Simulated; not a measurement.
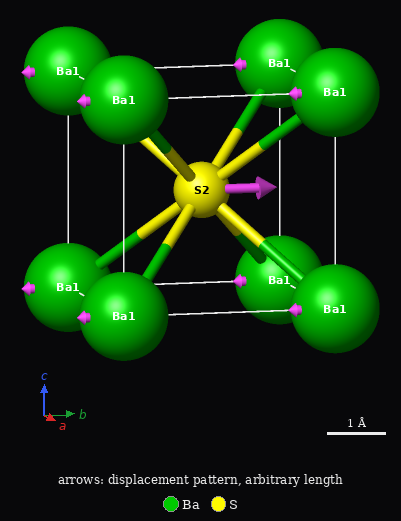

The lowest optical mode of crystalline BaS (a generated structure) at a fixed volume, space group Pm-3m (No. 221), at the zone centre. Displacements are drawn as pink arrows; their common scale and sign are arbitrary. A ball-and-stick model of the cell of the calculation, seen slightly off an axis.

Theory: DFT PBE, scalar-relativistic, plane waves, PAW. Set-up: plane-wave cutoff 420 eV; k-point mesh 8 × 8 × 8; occupations fixed; no spin polarisation.

Frequencies are those without the non-analytic (LO–TO) term.

**Is this crystal at a minimum with respect to the drawn distortion?**

Yes: this softest mode has a real frequency, and so have all others here. That speaks for this wave vector alone: the rest of the zone isn't judged here. This is the T₁u mode (triply degenerate; one member of the set is drawn) at 106 cm⁻¹, the only optical level, infrared-active by symmetry. The S sublattice moves against the Ba sublattice, along b; the kinetic energy is shared as S 81 %, Ba 19 %. Its infrared intensity is 23 (D/Å)²/amu for the set. The value is the transverse one; the longitudinal partner lies at 241 cm⁻¹.

Run time: the PBE phonon run behind this needed 26 s on one thread (processor not recorded). Command: `dft run input.yaml --threads 1 --pin off --max-ram 1228MiB --backend cpu --events-out ev --progress --plain --runs-dir out`. The program was a development build.
